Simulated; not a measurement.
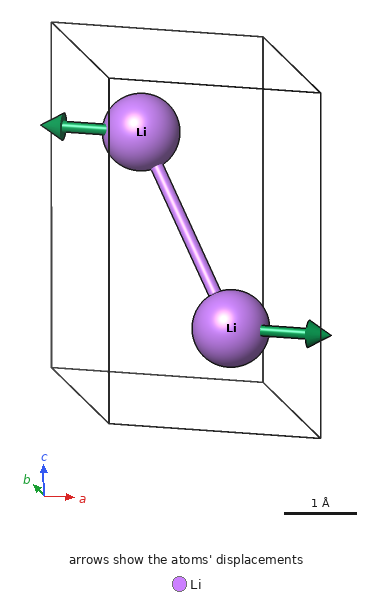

One vibrational mode of crystalline Li (a generated structure) at the zone centre. Displacements are drawn as green arrows; their common scale and sign are arbitrary. The picture is a ball-and-stick view of the conventional cell, seen slightly off an axis. Lengths and directions refer to the drawn axes.

Method: DFT PBE, scalar-relativistic, plane waves, PAW. Settings: plane-wave cutoff 420 eV; k-point mesh 20 × 20 × 12; occupations fermi dirac; smearing width 0.15 eV; no spin polarisation.

The frequencies depend somewhat on the k-mesh and the smearing.

> Give the symmetry, activity and frequency of this mode.

This is the E₂g mode (doubly degenerate; one member of the set is drawn) at 124 cm⁻¹, the lowest optical level, Raman-active by symmetry. All motion is along a; atoms of one kind move against one another, with no net shift of their sublattice.

The PBE phonon run behind this took 66 s (wall time) on one thread of Arm Neoverse V2, with a peak memory of 1.2 GiB. The host was shared, and the program was a development build.
